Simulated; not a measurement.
## Run report: La$_{5}$O, geometry relaxation (part 1 of 3)

The run: geometry relaxation of La$_{5}$O (P-62m, 6 atoms in the cell). Method and program: DFT PBE, scalar-relativistic, plane waves, PAW, no spin polarisation.

The structure was made by a generator, so it may or may not be a known phase. Figures and captions count atoms from 1; the log counts them from 0 in places.

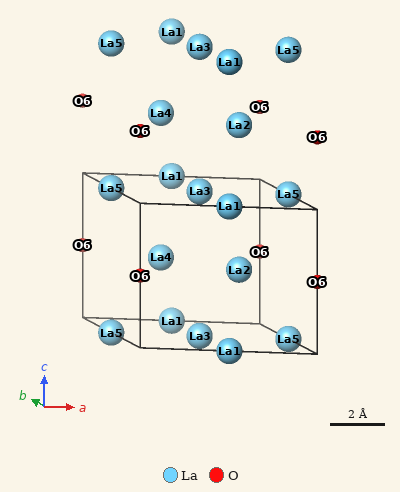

*The structure as given in the input (ball-and-stick view of the cell of the calculation, repeated 1 × 1 × 2, seen slightly off an axis; atoms are numbered from 1 in the order of the input). An atom can appear more than once, as a periodic image.*

**Key numbers**

| quantity | value |
| --- | --- |
| outcome | converged |
| space group (tolerance 0.01 Å) | P-62m (189) |
| electrons treated | 61 |
| free energy | −31817.8554 eV |
| Fermi energy | 11.515 eV |
| gap on the k-point mesh | none (metallic) |
| pressure | 0.02 GPa |
| final volume | 183.69 Å³ |
| largest force (length of the vector) at the end | under 0.001 eV/Å |
| final cell | a = 7.797 Å, b = 7.797 Å, c = 3.489 Å, α = 90.00°, β = 90.00°, γ = 120.00° |
| hardware | 1 thread of Intel Xeon @ 2.50GHz (Skylake/Cascade Lake), 189 GiB of memory available, shared host |
| wall time | 29 min |
| peak memory | 0.59 GiB |

The cell holds an odd number of electrons but the run has no spin polarisation.

**Input file**
```yaml
crystal:
  lattice:
    - [6.77234675, 0.0, 0.0]
    - [-3.38617338, 5.86502433, 0.0]
    - [0.0, 0.0, 5.5039608]
  atoms:
    - { symbol: La, position: [0.50314742, 0.0, 0.0] }
    - { symbol: La, position: [0.66666667, 0.33333333, 0.5] }
    - { symbol: La, position: [0.49685258, 0.49685258, 0.0] }
    - { symbol: La, position: [0.33333333, 0.66666667, 0.5] }
    - { symbol: La, position: [0.0, 0.50314742, 0.0] }
    - { symbol: O, position: [0.0, 0.0, 0.5] }
basis:
  ecutwfc: 420
kpoints:
  mp_grid: { grid: [6, 6, 8] }
hamiltonian:
  xc: pbe
scf:
  occupations: { method: gaussian, width: 0.1 }
output:
  forces: true
  stress: true
  eigenvalues: true
  write_density: true
  write_potential: true
  elf: true
  volumetric_format: npy
relax:
  adjacent_minimum: "off"
  f_tol: 0.01
  max_steps: 80
  cell: { stress_tol: 0.05 }
```

Launched with:
```bash
dft run input.yaml --threads 1 --pin off --max-ram 2560MiB --backend cpu --events-out ev --progress --plain --runs-dir out
```

**Log**
```
Engine: dft, x86_64-unknown-linux-gnu
Pseudopotentials: kind: paw
Pseudopotential: La, paw, valence charge 11, recommended cutoff 420 eV (normal), La.paw
Pseudopotential: O, paw, valence charge 6, recommended cutoff 420 eV (normal), O.paw
Functional definition: PBE
  parameter kappa = 0.804
  parameter beta = 0.06672455060314922
  exchange = pbe_x(kappa = kappa, mu = beta*pi^2/3)
  correlation = pbe_c(beta = beta)
Crystal: 6 atoms, lattice volume = 218.617 Å³
Basis set: ecut = 420 eV, 4327 PW (Γ), exchange–correlation on 96×96×80 points (8 copies of the dense FFT grid, shifted against one another)
Bands: 37, of which v1, the nominal top of the filled ones, is band 31 counted from 1 (30 counted from 0)
Symmetry: 12 space group operations
Space group: P-62m (ITA 189), of the structure as read, at distance tolerance 6.0e-5 Å
k-points: 35 of 288 (time reversal used)
Non-local potential: La, projectors of the file, l = 0: 3, l = 1: 2, l = 2: 2, l = 3: 3
Non-local potential: O, projectors of the file, l = 0: 2, l = 1: 2, l = 2: 1
PAW form: soft (Blöchl's): semilocal exchange-correlation on the pseudo side does not see the compensation charge
PAW one-centre angular grid: La, 590 points (default); XC on 64 Gauss nodes
PAW one-centre angular grid: O, 110 points (default); XC on 64 Gauss nodes
Initial density: superposition of atomic densities (neutral atoms: chi_scale 0, normalization atom), corrected by the library's trained network
Initial wavefunctions: pseudopotential atomic-orbital guess
Functional: x = pbe(κ = 0.804, μ = 0.2195149727645171), c = pbe(β = 0.06672455060314922)
SCF iter   1: F=—  HF=-31810.922411 eV  |F-HF|=—  |Δ(HF+E_count)|=         —  Δρ=1.73e-2  dr2=1.18e0  ethr=1.77e-3  ⟨swp⟩=4.9  Hψ=5995  notcnv=0
preconditioner: auto → LDOS  [metal: Δε(μ)=0.027 eV  Ē_g=11.210 eV  σ=0.100 eV  W_gap=0.15  n_scr=44 (ndim 8)  ℏωp=17.9 eV  f_vac=0.016  D(μ)=12.91/eV (n_scr^D=136)  β→1.0]
SCF iter   2: F=—  HF=-31810.854922 eV  |F-HF|=—  |Δ(HF+E_count)|=   6.75e-2  Δρ=1.18e-2  dr2=4.38e-1  ethr=1.77e-3  ⟨swp⟩=2.5  Hψ=2106  notcnv=0
SCF iter   3: F=—  HF=-31810.839156 eV  |F-HF|=—  |Δ(HF+E_count)|=   1.58e-2  Δρ=1.54e-3  dr2=1.14e-2  ethr=7.18e-4  ⟨swp⟩=2.1  Hψ=1804  notcnv=0
SCF iter   4: F=—  HF=-31810.839475 eV  |F-HF|=—  |Δ(HF+E_count)|=   3.19e-4  Δρ=5.06e-4  dr2=1.01e-3  ethr=1.87e-5  ⟨swp⟩=2.0  Hψ=1528  notcnv=0
SCF iter   5: F=—  HF=-31810.839451 eV  |F-HF|=—  |Δ(HF+E_count)|=   2.43e-5  Δρ=2.97e-4  dr2=3.20e-4  ethr=1.66e-6  ⟨swp⟩=2.3  Hψ=2071  notcnv=0
SCF iter   6: F=—  HF=-31810.839438 eV  |F-HF|=—  |Δ(HF+E_count)|=   1.30e-5  Δρ=4.62e-5  dr2=9.06e-6  ethr=5.24e-7  ⟨swp⟩=1.8  Hψ=1418  notcnv=0
SCF iter   7: F=—  HF=-31810.839383 eV  |F-HF|=—  |Δ(HF+E_count)|=   5.52e-5  Δρ=2.78e-5  dr2=2.37e-6  ethr=1.49e-8  ⟨swp⟩=2.2  Hψ=1894  notcnv=0
SCF iter   8: F=—  HF=-31810.839383 eV  |F-HF|=—  |Δ(HF+E_count)|=   1.52e-8  Δρ=9.48e-6  dr2=3.47e-7  ethr=3.88e-9  ⟨swp⟩=1.6  Hψ=1349  notcnv=0
SCF iter   9: F=-31810.839383 eV  HF=-31810.839383 eV  |F-HF|=6.95e-9  |Δ(HF+E_count)|=   9.52e-9  Δρ=1.50e-6  dr2=8.62e-9  ethr=1.64e-10  ⟨swp⟩=14.9  Hψ=10168  notcnv=0
SCF 1 converged in 9 iterations: F = -31810.839383 eV  dr2 = 8.62e-9
  greatest PAW one-centre occupation: 0.972 electrons in one spin orbital (limit 2), on the La atom at site 3 (counted from 0), in its partial waves of l = 0
relax step   1: F+E_penalty+E_count = -31810.83938274 eV  Δ(F+E_penalty+E_count) = +0.000e0 eV  max|allowed force component| = 5.865e-2 eV/Å  Δτ_max = 0.0000 Å  P = -0.687 GPa  Ω = 218.617 Å³  (9 SCF iters, dr2 threshold 1.00e-7 eV, accepted)
Crystal: 6 atoms, lattice volume = 211.968 Å³
Basis set: ecut = 420 eV, 4135 PW (Γ), exchange–correlation on 96×96×80 points (8 copies of the dense FFT grid, shifted against one another)
Initial density: handed on by an earlier stage of this run
Initial wavefunctions: those handed on with the density
SCF iter   1: F=—  HF=-31811.250330 eV  |F-HF|=—  |Δ(HF+E_count)|=         —  Δρ=1.99e-2  dr2=2.12e0  ethr=3.10e-3  ⟨swp⟩=13.1  Hψ=7387  notcnv=0
preconditioner: auto → Kerker (q_TF=auto, 2.217 Å⁻¹)  [metal: Δε(μ)=0.018 eV  Ē_g=11.170 eV  σ=0.100 eV  W_gap=0.10  n_scr=46 (ndim 8)  ℏωp=18.2 eV  f_vac=0.002  D(μ)=10.50/eV (n_scr^D=94)]
SCF iter   2: F=—  HF=-31811.112771 eV  |F-HF|=—  |Δ(HF+E_count)|=   1.38e-1  Δρ=7.94e-3  dr2=3.41e-1  ethr=3.10e-3  ⟨swp⟩=2.9  Hψ=1793  notcnv=0  defer=2
SCF iter   3: F=—  HF=-31811.091915 eV  |F-HF|=—  |Δ(HF+E_count)|=   2.09e-2  Δρ=1.04e-3  dr2=5.20e-3  ethr=5.59e-4  ⟨swp⟩=2.2  Hψ=1636  notcnv=0  defer=2
SCF iter   4: F=—  HF=-31811.092828 eV  |F-HF|=—  |Δ(HF+E_count)|=   9.13e-4  Δρ=6.36e-4  dr2=1.45e-3  ethr=8.52e-6  ⟨swp⟩=3.1  Hψ=2633  notcnv=0  defer=2
SCF iter   5: F=—  HF=-31811.092771 eV  |F-HF|=—  |Δ(HF+E_count)|=   5.64e-5  Δρ=2.39e-4  dr2=3.94e-4  ethr=2.37e-6  ⟨swp⟩=2.0  Hψ=1629  notcnv=0  defer=2
SCF iter   6: F=—  HF=-31811.092703 eV  |F-HF|=—  |Δ(HF+E_count)|=   6.88e-5  Δρ=8.81e-5  dr2=4.26e-5  ethr=6.47e-7  ⟨swp⟩=2.0  Hψ=1608  notcnv=0  defer=2
SCF iter   7: F=—  HF=-31811.092705 eV  |F-HF|=—  |Δ(HF+E_count)|=   2.85e-6  Δρ=1.89e-5  dr2=9.28e-7  ethr=6.98e-8  ⟨swp⟩=2.0  Hψ=1617  notcnv=0  defer=2
SCF iter   8: F=-31811.092706 eV  HF=-31811.092706 eV  |F-HF|=2.46e-8  |Δ(HF+E_count)|=   3.64e-7  Δρ=6.31e-6  dr2=1.29e-7  ethr=9.84e-10  ⟨swp⟩=15.9  Hψ=13043  notcnv=0
SCF 2 converged in 8 iterations: F = -31811.092706 eV  dr2 = 1.29e-7
  greatest PAW one-centre occupation: 0.971 electrons in one spin orbital (limit 2), on the La atom at site 3 (counted from 0), in its partial waves of l = 0
relax step   2: F+E_penalty+E_count = -31811.09270583 eV  Δ(F+E_penalty+E_count) = -2.533e-1 eV  max|allowed force component| = 2.114e-1 eV/Å  Δτ_max = 0.0474 Å  P = -0.538 GPa  Ω = 211.968 Å³  energy of the carried Pulay correction = +2.453e-3 eV  (8 SCF iters, dr2 threshold 6.00e-7 eV, accepted)
[... from here on the SCF iterations and repeated set-up lines of each step are left out, up to the last step ...]
SCF 3 converged in 8 iterations: F = -31811.520674 eV  dr2 = 4.74e-7
relax step   3: F+E_penalty+E_count = -31811.52067408 eV  Δ(F+E_penalty+E_count) = -4.280e-1 eV  max|allowed force component| = 8.203e-1 eV/Å  Δτ_max = 0.1744 Å  P = -0.475 GPa  Ω = 206.029 Å³  energy of the carried Pulay correction = +4.708e-3 eV  (8 SCF iters, dr2 threshold 6.00e-7 eV, accepted)
SCF 4 converged in 8 iterations: F = -31812.249837 eV  dr2 = 2.17e-7
relax step   4: F+E_penalty+E_count = -31812.24983669 eV  Δ(F+E_penalty+E_count) = -7.292e-1 eV  max|allowed force component| = 1.570e0 eV/Å  Δτ_max = 0.1946 Å  P = -0.914 GPa  Ω = 202.678 Å³  energy of the carried Pulay correction = +6.009e-3 eV  (8 SCF iters, dr2 threshold 6.00e-7 eV, accepted)
SCF 5 converged in 7 iterations: F = -31813.236900 eV  dr2 = 3.89e-7
relax step   5: F+E_penalty+E_count = -31813.23689967 eV  Δ(F+E_penalty+E_count) = -9.871e-1 eV  max|allowed force component| = 1.629e0 eV/Å  Δτ_max = 0.1951 Å  P = -1.532 GPa  Ω = 198.929 Å³  energy of the carried Pulay correction = +7.490e-3 eV  (7 SCF iters, dr2 threshold 6.00e-7 eV, accepted)
SCF 6 converged in 9 iterations: F = -31814.125192 eV  dr2 = 4.95e-8
relax step   6: F+E_penalty+E_count = -31814.12519215 eV  Δ(F+E_penalty+E_count) = -8.883e-1 eV  max|allowed force component| = 1.254e0 eV/Å  Δτ_max = 0.1952 Å  P = -1.820 GPa  Ω = 193.413 Å³  energy of the carried Pulay correction = +9.716e-3 eV  (9 SCF iters, dr2 threshold 6.00e-7 eV, accepted)
SCF 7 converged in 8 iterations: F = -31814.846331 eV  dr2 = 2.03e-7
relax step   7: F+E_penalty+E_count = -31814.84633145 eV  Δ(F+E_penalty+E_count) = -7.211e-1 eV  max|allowed force component| = 9.956e-1 eV/Å  Δτ_max = 0.1999 Å  P = -1.311 GPa  Ω = 184.498 Å³  energy of the carried Pulay correction = +1.345e-2 eV  (8 SCF iters, dr2 threshold 6.00e-7 eV, accepted)
SCF 8 converged in 8 iterations: F = -31815.297403 eV  dr2 = 1.15e-7
relax step   8: F+E_penalty+E_count = -31815.29740252 eV  Δ(F+E_penalty+E_count) = -4.511e-1 eV  max|allowed force component| = 4.532e-1 eV/Å  Δτ_max = 0.1960 Å  P = -0.649 GPa  Ω = 178.529 Å³  energy of the carried Pulay correction = +1.604e-2 eV  (8 SCF iters, dr2 threshold 6.00e-7 eV, accepted)
SCF 9 converged in 9 iterations: F = -31815.395137 eV  dr2 = 2.84e-8
relax step   9: F+E_penalty+E_count = -31815.39513686 eV  Δ(F+E_penalty+E_count) = -9.773e-2 eV  max|allowed force component| = 6.332e-1 eV/Å  Δτ_max = 0.1951 Å  P = +0.752 GPa  Ω = 173.424 Å³  energy of the carried Pulay correction = +1.831e-2 eV  (9 SCF iters, dr2 threshold 6.00e-7 eV, accepted)
SCF 10 converged in 8 iterations: F = -31815.580449 eV  dr2 = 9.79e-8
relax step  10: F+E_penalty+E_count = -31815.58044904 eV  Δ(F+E_penalty+E_count) = -1.853e-1 eV  max|allowed force component| = 1.454e-1 eV/Å  Δτ_max = 0.0171 Å  P = +0.274 GPa  Ω = 174.959 Å³  energy of the carried Pulay correction = +1.762e-2 eV  (8 SCF iters, dr2 threshold 6.00e-7 eV, accepted)
SCF 11 converged in 8 iterations: F = -31815.806875 eV  dr2 = 2.69e-8
relax step  11: F+E_penalty+E_count = -31815.80687493 eV  Δ(F+E_penalty+E_count) = -2.264e-1 eV  max|allowed force component| = 4.480e-2 eV/Å  Δτ_max = 0.0346 Å  P = -0.011 GPa  Ω = 175.768 Å³  energy of the carried Pulay correction = +1.726e-2 eV  (8 SCF iters, dr2 threshold 6.00e-7 eV, accepted)
SCF 12 converged in 7 iterations: F = -31816.087554 eV  dr2 = 9.09e-8
relax step  12: F+E_penalty+E_count = -31816.08755420 eV  Δ(F+E_penalty+E_count) = -2.807e-1 eV  max|allowed force component| = 9.206e-3 eV/Å  Δτ_max = 0.0503 Å  P = -0.113 GPa  Ω = 174.895 Å³  energy of the carried Pulay correction = +1.765e-2 eV  (7 SCF iters, dr2 threshold 6.00e-7 eV, accepted)
SCF 13 converged in 7 iterations: F = -31816.397578 eV  dr2 = 2.54e-7
relax step  13: F+E_penalty+E_count = -31816.39757844 eV  Δ(F+E_penalty+E_count) = -3.100e-1 eV  max|allowed force component| = 5.038e-2 eV/Å  Δτ_max = 0.0434 Å  P = +0.154 GPa  Ω = 172.649 Å³  energy of the carried Pulay correction = +1.867e-2 eV  (7 SCF iters, dr2 threshold 6.00e-7 eV, accepted)
SCF 14 converged in 7 iterations: F = -31816.680549 eV  dr2 = 2.31e-7
relax step  14: F+E_penalty+E_count = -31816.68054903 eV  Δ(F+E_penalty+E_count) = -2.830e-1 eV  max|allowed force component| = 1.273e-1 eV/Å  Δτ_max = 0.0237 Å  P = +0.746 GPa  Ω = 170.292 Å³  energy of the carried Pulay correction = +1.974e-2 eV  (7 SCF iters, dr2 threshold 6.00e-7 eV, accepted)
SCF 15 converged in 8 iterations: F = -31817.000113 eV  dr2 = 5.27e-8
relax step  15: F+E_penalty+E_count = -31817.00011323 eV  Δ(F+E_penalty+E_count) = -3.196e-1 eV  max|allowed force component| = 5.288e-2 eV/Å  Δτ_max = 0.0623 Å  P = +1.348 GPa  Ω = 171.045 Å³  energy of the carried Pulay correction = +1.940e-2 eV  (8 SCF iters, dr2 threshold 6.00e-7 eV, accepted)
SCF 16 converged in 7 iterations: F = -31817.431676 eV  dr2 = 3.77e-7
relax step  16: F+E_penalty+E_count = -31817.43167606 eV  Δ(F+E_penalty+E_count) = -4.316e-1 eV  max|allowed force component| = 2.229e-1 eV/Å  Δτ_max = 0.0578 Å  P = +1.865 GPa  Ω = 172.146 Å³  energy of the carried Pulay correction = +1.889e-2 eV  (7 SCF iters, dr2 threshold 6.00e-7 eV, accepted)
SCF 17 converged in 8 iterations: F = -31817.738382 eV  dr2 = 1.80e-7
relax step  17: F+E_penalty+E_count = -31817.73838176 eV  Δ(F+E_penalty+E_count) = -3.067e-1 eV  max|allowed force component| = 1.750e-1 eV/Å  Δτ_max = 0.0030 Å  P = +1.280 GPa  Ω = 174.561 Å³  energy of the carried Pulay correction = +1.780e-2 eV  (8 SCF iters, dr2 threshold 6.00e-7 eV, accepted)
SCF 18 converged in 9 iterations: F = -31817.127603 eV  dr2 = 5.62e-8
relax step  18: F+E_penalty+E_count = -31817.12760288 eV  Δ(F+E_penalty+E_count) = +6.108e-1 eV  max|allowed force component| = 1.365e0 eV/Å  Δτ_max = 0.1955 Å  P = -3.226 GPa  Ω = 192.346 Å³  energy of the carried Pulay correction = +1.015e-2 eV  (9 SCF iters, dr2 threshold 6.00e-7 eV, rejected (line search))
SCF 19 converged in 12 iterations: F = -31817.776909 eV  dr2 = 4.06e-12
relax step  19: F+E_penalty+E_count = -31817.77690894 eV  Δ(F+E_penalty+E_count) = -3.853e-2 eV  max|allowed force component| = 4.703e-2 eV/Å  Δτ_max = 0.0150 Å  P = -0.082 GPa  Ω = 180.010 Å³  energy of the carried Pulay correction = +1.539e-2 eV  (12 SCF iters, accepted)
SCF 20 converged in 8 iterations: F = -31817.777512 eV  dr2 = 3.89e-9
relax step  20: F+E_penalty+E_count = -31817.77751229 eV  Δ(F+E_penalty+E_count) = -6.033e-4 eV  max|allowed force component| = 3.783e-3 eV/Å  Δτ_max = 0.0056 Å  P = -0.016 GPa  Ω = 180.067 Å³  energy of the carried Pulay correction = +1.536e-2 eV  (8 SCF iters, dr2 threshold 1.38e-7 eV, accepted)
SCF 21 converged in 8 iterations: F = -31817.844856 eV  dr2 = 9.54e-12
relax step  21: F+E_penalty+E_count = -31817.84485601 eV  Δ(F+E_penalty+E_count) = -6.734e-2 eV  max|allowed force component| = 2.862e-3 eV/Å  Δτ_max = 0.0000 Å  P = +0.459 GPa  Ω = 180.067 Å³  stress off target by 6.96e-1 GPa  SCF on the basis re-selected at this cell (its energy is not comparable with the rows above)  (8 SCF iters)
SCF 22 converged in 7 iterations: F = -31817.853269 eV  dr2 = 1.25e-7
```
